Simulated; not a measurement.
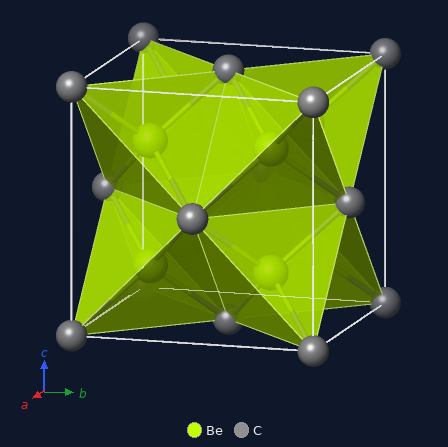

The image is a polyhedral drawing of a crystal, viewed slightly off an axis. Lines trace the edges of the drawn cell (a repeat of the simulation cell).

Be₂C, a = 4.321 Å, b = 4.321 Å, c = 4.321 Å, α = 90.00°, β = 90.00°, γ = 88.57°. Strictly the space group is Immm (No. 71, within 0.01 Å). It is a distorted form of a face-centred cubic structure, space group Fm-3m (No. 225) within 0.25 Å: antifluorite. The cell started as a structure type filled with these elements by a generator (whether the compound takes this form wasn't checked). The cell was then strained or its atoms displaced on purpose. The program was used for an electronic-structure calculation on it.

This one geometry was computed with an electronic-structure code (DFT, plane waves, PAW) at three levels of theory: HSE06, r2SCAN and PBE. It was relaxed with r2SCAN and then strained.

> Which level gives the highest pressure at this volume, and what does that say about its equilibrium volume?

Highest: PBE (1.2 GPa), which points to the largest equilibrium volume. Lowest, with the smallest volume: HSE06 (-2.0 GPa). Levels within 0.5 GPa of each other can't be told apart.

> How does the band gap change with the level of theory?

PBE: a gap of 1.11 eV, indirect; r2SCAN: a gap of 1.47 eV, indirect; HSE06: a gap of 1.86 eV, indirect.

> Collect the results in a table.

| level | cutoff (eV) | k-mesh of the run's cell | gap (eV) | pressure (GPa) |
| --- | --- | --- | --- | --- |
| HSE06 | 420 | 8×8×8 | 1.86 | -2.0 |
| r2SCAN | 500 | 10×10×10 | 1.47 | 0.2 |
| PBE | 420 | 10×10×10 | 1.11 | 1.2 |

Gaps are taken on the k-mesh, the band path or extra points of each run.

Wall-clock times with 3 atoms in the input: PBE single point, 0.91 s; r2SCAN single point, 1.6 s; HSE06 single point, 19 s. They ran on 4 threads of Arm Neoverse V1. Launch command: `dft run input.yaml --threads 4 --pin off --max-ram 4608MiB --backend cpu --events-out ev --progress --plain --runs-dir out`. Each time covers all that its run computed. The hosts were shared, and the program was a development build.
